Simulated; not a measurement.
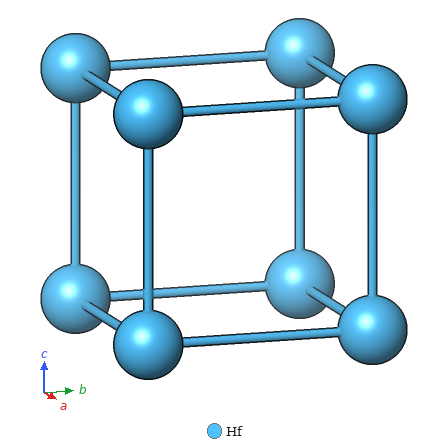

System: Hf, space group Pm-3m (No. 221). The picture shows the conventional cell.

Starting cell:
```xyz
1
Lattice="2.9403 0.0000 0.0000 0.0000 2.9403 0.0000 0.0000 0.0000 2.9403" Properties=species:S:1:pos:R:3 pbc="T T T"
Hf    0.0000    0.0000    0.0000
```

One of the inputs:
```
crystal:
  lattice:
    - [2.9006055617, 0.0, 0.0]
    - [0.0, 2.9006055617, 0.0]
    - [0.0, 0.0, 2.9006055617]
  atoms:
    - { symbol: Hf, position: [0.0, 0.0, 0.0] }
hamiltonian:
  xc: revpbe
  pseudopotentials:
    kind: paw
    paw:
      Hf: "pseudopotentials/Hf.paw"
basis:
  ecutwfc: 420
  fft_grid_basis: typed
kpoints:
  mp_grid: { grid: [12, 12, 12], shift: [0, 0, 0] }
magnetization:
  spin_polarized: false
scf:
  occupations: { method: fermi_dirac, width: 0.1 }
  lower_state_search: "off"
output:
  stress: true
```

Computed with an electronic-structure code: plane-wave DFT, scalar-relativistic PAW made under PBE with cores redone for the functional, no dispersion; the given relaxed cell is scaled uniformly, energy at zero smearing counts from the unscaled cell, pressure at the given Fermi-Dirac smearing is positive in compression. Level: revPBE, no spin polarisation.

wave cutoff 420 eV; smearing width 0.1 eV; k mesh 12×12×12.

V(given) is 25.42 Å³/atom.

What does the calculation give for the energy change per atom and pressure against V/V(given)? The V/V(given) takes the values 0.88, 0.92, 0.96, 1.00, 1.04, 1.08, 1.12.

A third-order Birch–Murnaghan fit gives V0 = 25.42 Å³/atom, B0 = 72.2 GPa and B′ = 3.2. The energy change per atom is 98.01 meV at V/V(given) 0.88 and 70.51 meV at 1.12; the lowest computed point is at V/V(given) 1.00 (0.00 meV). The pressure falls from 11.36 GPa at V/V(given) 0.88 to −6.55 GPa at 1.12, and changes sign near 1.00.

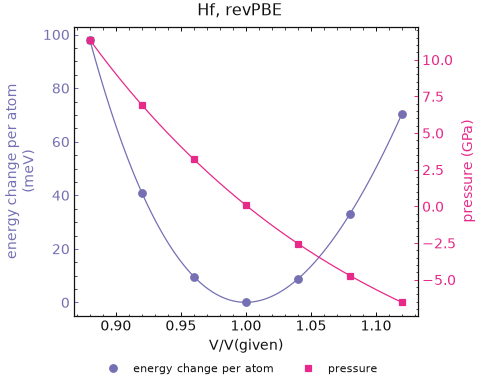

Cost: 7 timed runs behind this (revPBE equation of state) took 1.1 to 1.8 s of wall time each (median 1.1 s), on 2 threads (processor not recorded). The program was a development build.
